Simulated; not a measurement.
```
Cd Se S
1.0
     4.32900    0.00000    0.00000
    -2.16450    3.74902    0.00000
     0.00000    0.00000   24.91843
Cd Se S
6 3 3
Direct
  0.00000 0.00000 0.10662
  0.66667 0.33333 0.43995
  0.33333 0.66667 0.77328
  0.33333 0.66667 0.00542
  0.00000 0.00000 0.33876
  0.66667 0.33333 0.67209
  0.33333 0.66667 0.13183
  0.00000 0.00000 0.46516
  0.66667 0.33333 0.79849
  0.33333 0.66667 0.32151
  0.00000 0.00000 0.65485
  0.66667 0.33333 0.98818
```

Space group R3m; a structure generated by program, which may or may not match a known phase.

These are results of DFT PBE, scalar-relativistic, plane waves, PAW, not measurements.

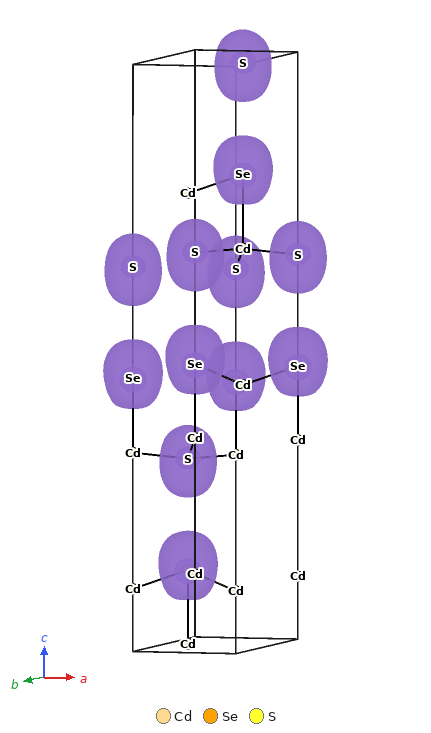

Cd2SeS. Isosurface of the ELF at 0.65 (purple), seen at an oblique angle. Only the valence region is drawn (cores and ρ < 0.01 e/Å³ removed). Sticks mark near contacts.

Core electrons are frozen (PAW), and the valence fields are smoothed inside the atomic spheres.

**What do the ELF domains correspond to?**

The surface consists of three regions wrapped around S (the valence shell of each) and three regions wrapped around Se (the valence shell of each), counted in one cell of 12 atoms. Regions shared between cells count once. Profiles from the grid: Cd–S (2.54 Å): the ELF peaks at about 0.85 in the valence shell of S, 0.8 Å from its nucleus, and is about 0.35 at the midpoint. Cd–Se (2.58 Å): the ELF is about 0.40 at the midpoint.

**Does the calculation give a band gap?**

It is gapped, with a Kohn–Sham gap of 1.3 eV at the computed k-points (the band edges may lie off the mesh, which would make the gap smaller).

The PBE cell relaxation behind this (4 atoms in its input) needed 16 s of wall time on one thread of Intel Xeon 6975P-C (Granite Rapids), with a peak memory of 0.49 GiB. Command: `dft run input.yaml --threads 1 --pin off --max-ram 2560MiB --backend cpu --events-out ev --progress --plain --runs-dir out`. The host was shared, and the program was a development build.
